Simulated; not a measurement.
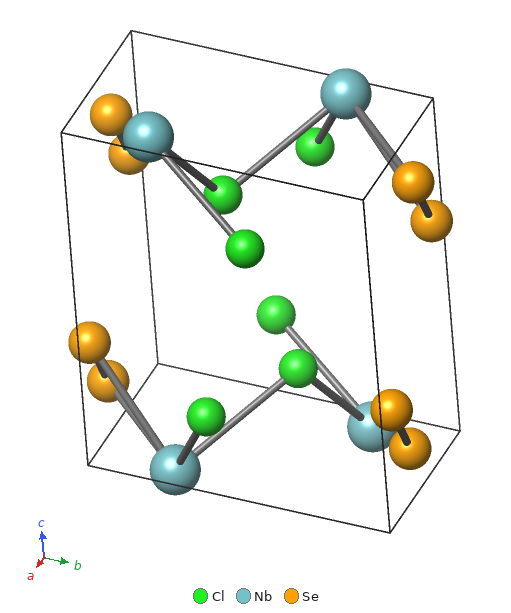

View slightly off an axis, drawn as a ball-and-stick model. The simulation cell is outlined; an atom on or near a face, edge or corner is repeated at each equivalent position.

```xyz
10
Lattice="6.4113 0.0000 0.0000 3.2057 -5.6633 0.0000 2.4562 0.0000 -6.3786" Properties=species:S:1:pos:R:3 pbc="T T T"
Cl    5.2016   -3.3107   -1.4970
Cl   10.0772   -3.3107   -4.8815
Cl    6.8715   -2.3525   -4.8815
Cl    1.9959   -2.3525   -1.4970
Nb    3.2057   -4.1965    0.0000
Nb    6.4113   -1.4668    0.0000
Se    6.2664    0.0000   -2.0679
Se    2.6011    0.0000   -4.3106
Se    4.5680    0.0000   -0.9421
Se    4.2995    0.0000   -5.4365
```

Setup: unnamed code, DFT, PAW plane waves, PBE; wavefunction cutoff 420 eV, k-grid 5×5×4, cold smearing of 0.092 eV, no spin polarisation.

Give the Bader charge of each element.

Nb +1.61 e; Se -0.20 e; Cl -0.61 e.

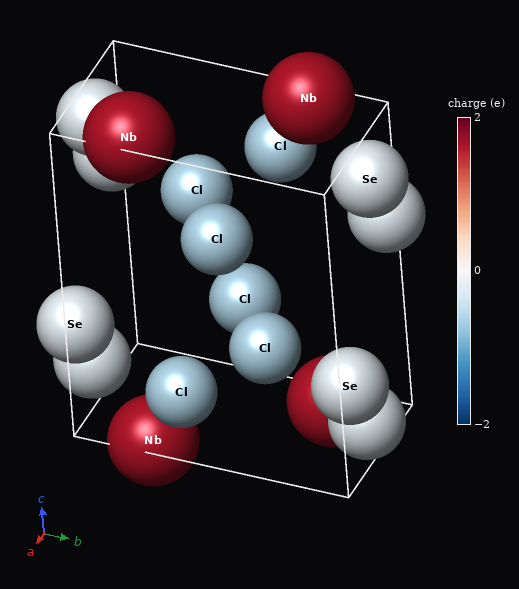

The atoms coloured by those charges.

Shown is a generated cell, made by putting these elements into a known structure type (the compound may or may not exist in this form), as it stood before any relaxation. A calculation with the program used it as input.

At this level of theory the cell isn't at rest (compressed, at 9 GPa and force components up to 6.3 eV/Å), so its distances can differ from those at equilibrium, the more so the softer the solid.

Timing: the run behind this (10 atoms in its input) took 2 min of wall time on one thread (processor not recorded). The program was a development build.
